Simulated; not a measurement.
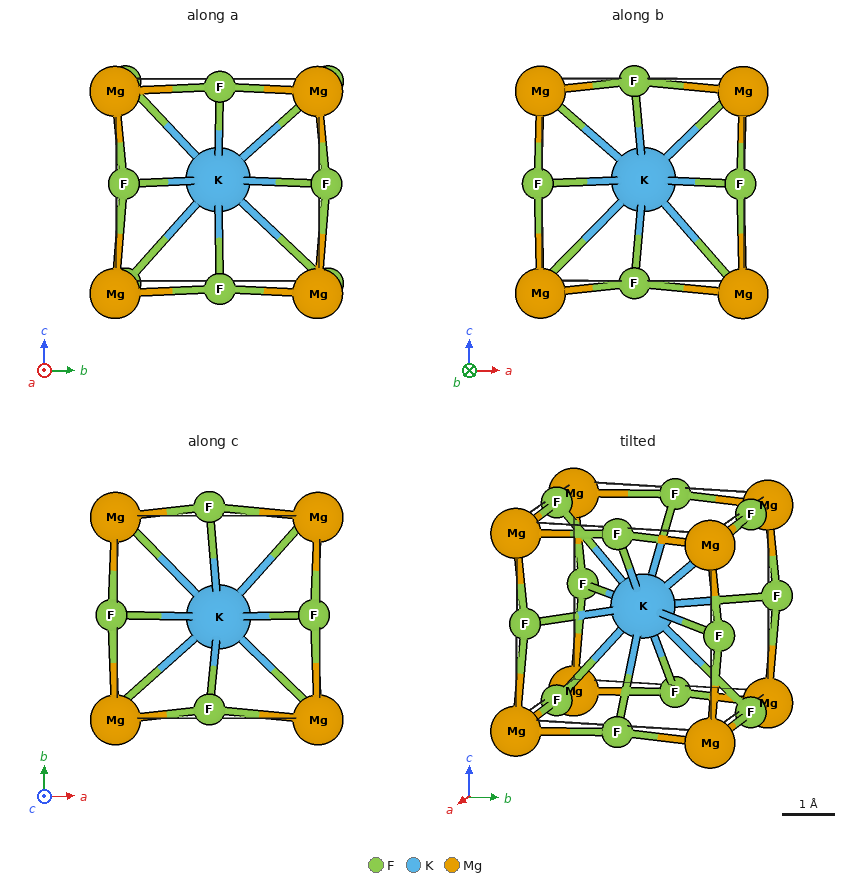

View along the a axis, along the b axis, along the c axis and slightly off an axis, drawn as a ball-and-stick model. The lines enclose the unit cell; boundary atoms appear with their images.

Lattice parameters: a = 3.934 Å, b = 3.935 Å, c = 3.927 Å, α = 90.01°, β = 90.11°, γ = 90.00°. Put a along x and b in the xy plane.

**Express the structure as a POSCAR file, with free fractional coordinates to two decimals.**

```
F K Mg
1.0
     3.934    0.000    0.000
     0.000    3.935    0.000
    -0.008   -0.001    3.927
F K Mg
3 1 1
Direct
  0.98 0.04 0.48
  0.46 0.04 0.99
  0.97 0.51 0.96
  0.50 0.50 0.50
  0.99 0.99 0.94
```

Where the cell comes from: a generated cell, made by putting these elements into a known structure type (the compound may or may not exist in this form), with the atoms shaken. No relaxation was applied. A calculation with the program used it as input.

At this level of theory the cell isn't at rest (compressed, at 6 GPa and force components up to 2.1 eV/Å), so its distances can differ from those at equilibrium, the more so the softer the solid.

Time and hardware: the run behind this (5 atoms in its input) took 25 s of wall time on one thread (processor not recorded). The program was a development build.
